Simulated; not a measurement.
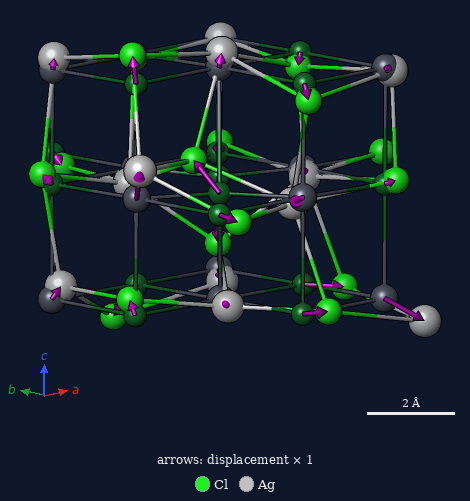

A relaxation of a defect cell of composition Cl33Ag32. The starting structure is drawn faded, the final one solid; purple arrows show the displacements, at their true length.

A ball-and-stick model of the atoms within 5.0 Å of the atom that moves most (axes of the cell of the calculation (origin shifted)), seen from a free direction.

The calculation used DFT, PBEsol, PAW, plane waves. Set-up: plane-wave cutoff 420 eV; k-point mesh 1 × 1 × 1; mesh shifted by (0.25, 0.25, 0.25); collinear spin; atoms relaxed in a fixed cell; force threshold 0.03 eV/Å; at most 80 steps.

Atoms of which element are displaced furthest, and by how much?

Answer. Chlorine: up to 1.68 Å, against 1.18 Å for silver.

Describe the change and its energy.

Answer. Over 27 geometry steps the energy falls by 4.602 eV per cell of the calculation. Largest force component: 4.4 eV/Å at the start, 0.022 eV/Å at the end. The forces were under the threshold at step 18 (counted from 0), but the run went on from there. The atom that moves furthest is a Cl atom (1.68 Å roughly along −c). By element the largest moves are Cl 1.68 Å, Ag 1.18 Å. The lattice vectors keep their values. Some distances before and after: Ag–Cl 2.988 → 5.024 Å, Ag–Cl 2.719 → 4.059 Å, Ag–Cl 3.798 → 2.483 Å, Ag–Cl 2.744 → 3.850 Å. New near contacts form, among them: Ag–Cl (3.61 → 2.65 Å), Ag–Cl (3.80 → 2.48 Å). Near contacts open, among them: Ag–Cl (2.72 → 3.69 Å), Ag–Cl (2.72 → 4.06 Å), Ag–Cl (2.74 → 3.85 Å), Ag–Cl (2.99 → 5.02 Å). Bond angles that change, for instance: Cl–Ag–Cl 88.4° → 130.9°, Cl–Ag–Cl 156.0° → 119.1°, Cl–Ag–Cl 178.9° → 142.3°.

Timing: the PBEsol relaxation behind this (65 atoms in its input) took 68 s (wall time) on one NVIDIA GB300 GPU, with 8 threads of Arm Neoverse V2. The command was `dft run in.yaml --threads 8 --pin off --max-ram 118750MiB --runs-dir r --events-out ev --progress --plain --backend cuda --devices 0,`. The host was shared, and the program was a development build.
